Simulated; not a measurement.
# Run report: GaN, band-structure calculation

The run: band-structure calculation of GaN (Fm-3m, 2 atoms in the cell). Method and program: DFT, PBE, plane waves, PAW, no spin polarisation.

The structure was built on a prototype by a generator. The geometry comes from this level: r2SCAN (a point of a series of strains). It belongs to a series of runs on one base structure; here: hydrostatic strain -3.0%. Figures and captions count atoms from 1; the log counts them from 0 in places.

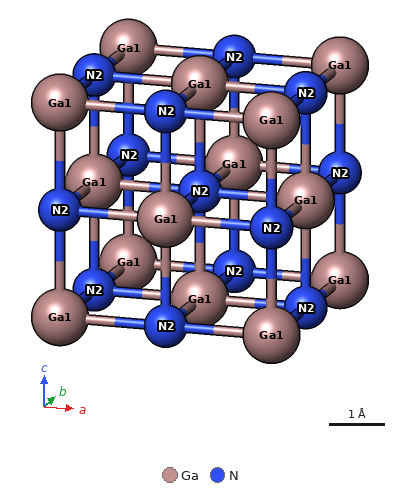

The structure (ball-and-stick view of the cell 4 times as large as that of the calculation, set on its symmetry axes, seen slightly off an axis; atoms are numbered from 1 in the order of the input). An atom can appear more than once, as a periodic image.

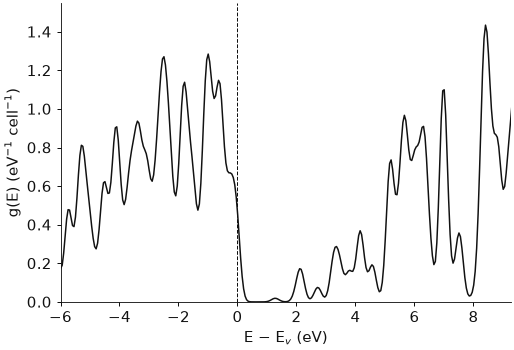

Density of states (the curve is built from the levels of the k mesh with Gaussians 0.3 eV wide, which also blur the band edges), with energies from the valence-band top. There is a gap of 1.28 eV on the k-point mesh. Small ripples come from the finite k-point mesh.

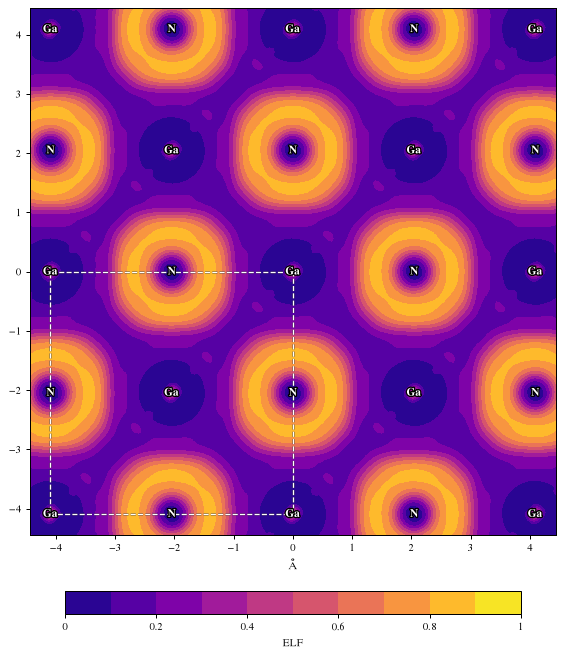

Electron localisation function on the (001) plane of the conventional cell. Atoms in the plane: Ga and N. Ga–N (2.05 Å): the ELF is about 0.35 at the midpoint. The strong features right at Ga lie inside the PAW spheres (semicore, d or f shells) and say nothing about bonding. The fields are those of the smooth PAW valence density.

The input that produced these results follows, with the program's output.

**The input**
```yaml
crystal:
  lattice:
    - [0.0, 2.0452597773, 2.0452597773]
    - [2.0452597773, 0.0, 2.0452597773]
    - [2.0452597773, 2.0452597773, 0.0]
  atoms:
    - { symbol: Ga, position: [0.0, 0.0, 0.0] }
    - { symbol: "N", position: [0.5, 0.5, 0.5] }
kpoints:
  mp_grid: { grid: [10, 10, 10] }
  band_path:
    path:
      - [0.0, 0.0, 0.0]
      - [0.5, 0.0, 0.5]
      - [0.625, 0.25, 0.625]
      - [0.375, 0.375, 0.75]
      - [0.5, 0.5, 0.5]
      - [0.5, 0.25, 0.75]
      - [0.179687, 0.179688, 0.356771]
      - [0.0, 0.5, 0.5]
    npoints: 1
hamiltonian:
  xc: pbe
scf:
  occupations: { method: fermi_dirac, width: 0.02 }
  n_extra_bands: 4
output:
  forces: true
  stress: true
  eigenvalues: true
  write_density: true
  write_potential: true
  elf: true
  volumetric_format: npy
```

Run as:
```bash
dft run input.yaml --threads 2 --pin off --max-ram 29491MiB --backend cpu --events-out ev --progress --plain --runs-dir out
```

**Log**
```
scf.n_extra_bands = 4 over 9 filled bands (N_el = 18.0): the run solves 13 bands
Engine: dft, x86_64-unknown-linux-gnu
Pseudopotentials: kind: paw
Pseudopotential: Ga, paw, valence charge 13, recommended cutoff 420 eV (normal), Ga.paw
Pseudopotential: N, paw, valence charge 5, recommended cutoff 420 eV (normal), N.paw
Functional definition: PBE
  parameter kappa = 0.804
  parameter beta = 0.06672455060314922
  exchange = pbe_x(kappa = kappa, mu = beta*pi^2/3)
  correlation = pbe_c(beta = beta)
Crystal: 2 atoms, lattice volume = 17.111 Å³
Basis set: ecut = 420 eV, 331 PW (Γ), exchange–correlation on 40×40×40 points (8 copies of the dense FFT grid, shifted against one another)
Bands: 13, of which v1, the nominal top of the filled ones, is band 9 counted from 1 (8 counted from 0)
Symmetry: 48 space group operations
Space group: Fm-3m (ITA 225), of the structure as read, at distance tolerance 2.6e-5 Å
k-points: 47 of 1000
Non-local potential: Ga, projectors of the file, l = 0: 2, l = 1: 2, l = 2: 3, l = 3: 1
Non-local potential: N, projectors of the file, l = 0: 2, l = 1: 2, l = 2: 1
PAW form: soft (Blöchl's): semilocal exchange-correlation on the pseudo side does not see the compensation charge
PAW one-centre angular grid: Ga, 590 points (default); XC on 64 Gauss nodes
PAW one-centre angular grid: N, 110 points (default); XC on 64 Gauss nodes
Initial density: superposition of atomic densities (neutral atoms: chi_scale 0, normalization atom), corrected by the library's trained network
Initial wavefunctions: pseudopotential atomic-orbital guess
Functional: x = pbe(κ = 0.804, μ = 0.2195149727645171), c = pbe(β = 0.06672455060314922)
SCF iter   1: F=—  HF=-4166.731542 eV  |F-HF|=—  |Δ(HF+E_count)|=         —  Δρ=2.60e-3  dr2=7.87e-4  ethr=1.77e-3  ⟨swp⟩=4.7  Hψ=3174  notcnv=0
preconditioner: auto → none  [insulator: Δε(μ)=1.260 eV  Ē_g=20.270 eV  σ=0.020 eV  W_gap=1.00  n_scr=8 (ndim 8)  ℏωp=38.1 eV  f_vac=0.000  D(μ)=0.00/eV (n_scr^D=0)  ε∞_Penn≈4.5]
SCF iter   2: F=—  HF=-4166.731433 eV  |F-HF|=—  |Δ(HF+E_count)|=   1.09e-4  Δρ=1.28e-3  dr2=1.48e-4  ethr=4.37e-6  ⟨swp⟩=2.0  Hψ=1284  notcnv=0
SCF iter   3: F=—  HF=-4166.731469 eV  |F-HF|=—  |Δ(HF+E_count)|=   3.52e-5  Δρ=2.38e-4  dr2=5.96e-6  ethr=8.22e-7  ⟨swp⟩=2.1  Hψ=961  notcnv=0
SCF iter   4: F=—  HF=-4166.731460 eV  |F-HF|=—  |Δ(HF+E_count)|=   8.47e-6  Δρ=8.76e-5  dr2=3.74e-7  ethr=3.31e-8  ⟨swp⟩=2.0  Hψ=1018  notcnv=0
iter 5 did not close the SCF: its close was put off for the readings that it lacked (scf_convergence_deferred on its scf_iter line)
SCF iter   5: F=-4166.731460 eV  HF=-4166.731460 eV  |F-HF|=1.30e-9  |Δ(HF+E_count)|=   2.16e-7  Δρ=8.04e-6  dr2=5.52e-9  ethr=2.08e-9  ⟨swp⟩=2.2  Hψ=1036  notcnv=0
SCF iter   6: F=-4166.731460 eV  HF=-4166.731460 eV  |F-HF|=9.09e-13  |Δ(HF+E_count)|=   2.36e-9  Δρ=2.13e-6  dr2=4.13e-10  ethr=3.07e-11  ⟨swp⟩=4.1  Hψ=2982  notcnv=0
SCF 1 converged in 6 iterations: F = -4166.731460 eV  dr2 = 4.13e-10
  greatest PAW one-centre occupation: 0.997 electrons in one spin orbital (limit 2), on the Ga atom at site 0 (counted from 0), in its partial waves of l = 2
NSCF: frozen V_eff on 8 k-points
SCF converged after 6 iterations
Free energy (F): -4166.731460 eV
Harris-Foulkes:  -4166.731460 eV  (|F-HF|=9.09e-13)
Internal energy: -4166.731460 eV  (E = F + TS)
E sigma→0 (E₀):  -4166.731460 eV
Fermi energy:    15.638397 eV
--- Per-component energies (eV) ---
  E_band       = 77.492977
  E_kinetic    = 253.188768
  E_local      = -1583.515348  (includes V_loc(G=0)·N_el)
  E_nonlocal   = 478.024947
  E_hartree    = 755.018948
  E_xc         = -130.245467
  E_vxc        = -136.338891  (∫ρ·V_xc dr)
  E_paw        = -2124.289020  (= ΣΔE_a)
  E_vpaw       = -443.904069  (= ΣTr[D̂ρ^β])
  E_aug_tail   = 0.000040  (compensation charges beyond the density's cutoff)
  E_ewald      = -1814.914328
  E_smearing   = -0.000000  (= −TS)
  E_closure    = 0.000000  (closes the sum)
  Σ components = -4166.731460   (vs F -4166.731460, Δ=0.00e0)
--- Forces (eV/Å), atoms counted from 1 ---
  atom   1  Ga    -0.00000000     0.00000000     0.00000000
  atom   2  N      0.00000000    -0.00000000    -0.00000000
  max |Σ_I F_I| component: 1.37e-29 eV/Å
--- Stress (GPa, compression-positive) ---
       35.848684      -0.000000      -0.000000
        0.000000      35.848684      -0.000000
        0.000000      -0.000000      35.848684
  P = ⅓ Tr σ = 35.8487 GPa (358.487 kbar)
--- Band table (eV; the first three rows and the last of 47) ---
  k-point 0: bands = ["-3.3226", "0.9489", "0.9489", "0.9489", "1.0707", "1.0707", "14.3715", "14.3715", "14.3715", "18.4170", "30.1884", "30.1884", "30.1884"]
  k-point 1: bands = ["-3.1082", "0.9366", "0.9605", "0.9605", "1.0529", "1.0529", "13.2673", "14.4049", "14.4049", "19.2673", "27.7849", "29.7080", "29.7080"]
  k-point 2: bands = ["-2.4846", "0.9031", "0.9239", "0.9239", "1.0743", "1.0743", "11.1562", "14.5020", "14.5020", "20.4559", "25.8262", "27.9816", "27.9816"]
  k-point 46: bands = ["-0.9399", "0.8527", "0.9841", "1.0324", "1.3126", "3.9593", "8.4420", "9.7659", "10.2408", "20.3155", "25.1531", "26.5240", "26.6355"]
```

**File bands.tsv**
```
# k_distance	band_0	band_1	band_2	band_3	band_4	band_5	band_6	band_7	band_8	band_9	band_10	band_11	band_12
# fermi_ev = 15.638397
# lock_threshold_ev = 1e-6
# [0, 0, 0] at k_distance = 0.000000
# [0.5, 0, 0.5] at k_distance = 1.536036
# [0.625, 0.25, 0.625] at k_distance = 2.079107
# [0.375, 0.375, 0.75] at k_distance = 3.019733
# [0.5, 0.5, 0.5] at k_distance = 3.960359
# [0.5, 0.25, 0.75] at k_distance = 5.046500
# [0.179687, 0.179688, 0.356771] at k_distance = 6.058731
# [0, 0.5, 0.5] at k_distance = 7.188562
# levels_relative_to = fermi_ev
# free_energy_ev = -4166.731460
# largest_residual_norms_ev = 1.331e-4 4.904e-4 4.721e-4 4.874e-4 7.707e-4 5.169e-4 4.003e-4 3.968e-4 6.264e-4 1.193e-3 7.877e-4 1.028e-3 7.828e-4
0.000000	-18.960991	-14.689496	-14.689496	-14.689496	-14.567668	-14.567668	-1.266854	-1.266854	-1.266854	2.778594	14.550002	14.550002	14.550002
1.536036	-16.929131	-14.934973	-14.426012	-14.325903	-14.325903	-11.424488	-8.546612	-4.058837	-4.058837	0.620356	7.286079	12.308341	15.191136
2.079107	-16.574389	-14.849929	-14.615345	-14.519469	-14.372021	-11.945339	-7.443432	-6.775777	-2.999394	3.190006	8.852427	11.380924	13.022802
3.019733	-16.574389	-14.849929	-14.615345	-14.519469	-14.372021	-11.945339	-7.443432	-6.775777	-2.999394	3.190006	8.852427	11.380924	13.022802
3.960359	-15.399208	-15.034968	-14.913133	-14.913133	-14.396398	-14.396398	-9.402990	-0.795430	-0.795430	4.489870	9.055267	9.055267	10.136865
5.046500	-16.533423	-14.702329	-14.702329	-14.686612	-14.325753	-11.706622	-6.555857	-6.555857	-5.491978	5.310056	10.214507	10.301723	10.301723
6.058731	-17.321231	-14.796416	-14.776234	-14.751689	-14.575184	-14.351871	-5.547212	-3.181484	-0.621370	6.369510	8.987067	9.742346	10.968870
7.188562	-16.929131	-14.934973	-14.426012	-14.325903	-14.325903	-11.424488	-8.546612	-4.058837	-4.058837	0.620356	7.286079	12.308341	15.191136
```

**File rho_z.tsv**
```
# z_ang	rho[e/angstrom^3]
# format = dft-planar-average/11
# lattice	0.000000000	2.045259777	2.045259777
# lattice	2.045259777	0.000000000	2.045259777
# lattice	2.045259777	2.045259777	0.000000000
# sites	2
# site	31	0.000000000	0.000000000	0.000000000
# site	7	2.045259777	2.045259777	2.045259777
0.000000	2.470851e0
0.144622	2.182570e0
0.289243	1.552011e0
0.433865	9.916038e-1
0.578487	6.877381e-1
0.723109	5.948226e-1
0.867730	6.170419e-1
1.012352	6.859392e-1
1.156974	7.573836e-1
1.301595	8.048387e-1
1.446217	8.203474e-1
1.590839	8.048387e-1
1.735460	7.573836e-1
1.880082	6.859392e-1
2.024704	6.170419e-1
2.169326	5.948226e-1
2.313947	6.877381e-1
2.458569	9.916038e-1
2.603191	1.552011e0
2.747812	2.182570e0
```

**Results in brief**

```json
{"quantity": "outcome", "value": "converged"}
{"quantity": "space group (tolerance 0.01 Å)", "value": "Fm-3m (225)"}
{"quantity": "electrons treated", "value": "18"}
{"quantity": "free energy", "value": "−4166.7315 eV"}
{"quantity": "Fermi energy", "value": "15.638 eV"}
{"quantity": "gap on the k-point mesh", "value": "1.28 eV"}
{"quantity": "pressure", "value": "35.85 GPa"}
{"quantity": "largest force (length of the vector)", "value": "under 0.001 eV/Å"}
{"quantity": "hardware", "value": "2 threads of AMD EPYC (Zen 3), 1656 GiB of memory available, shared host"}
{"quantity": "wall time", "value": "0.6 s (CPU time 0.96 s)"}
{"quantity": "peak memory", "value": "0.41 GiB"}
```

The cell is under a pressure of 36 GPa at this level, so it is not at its volume of zero pressure.
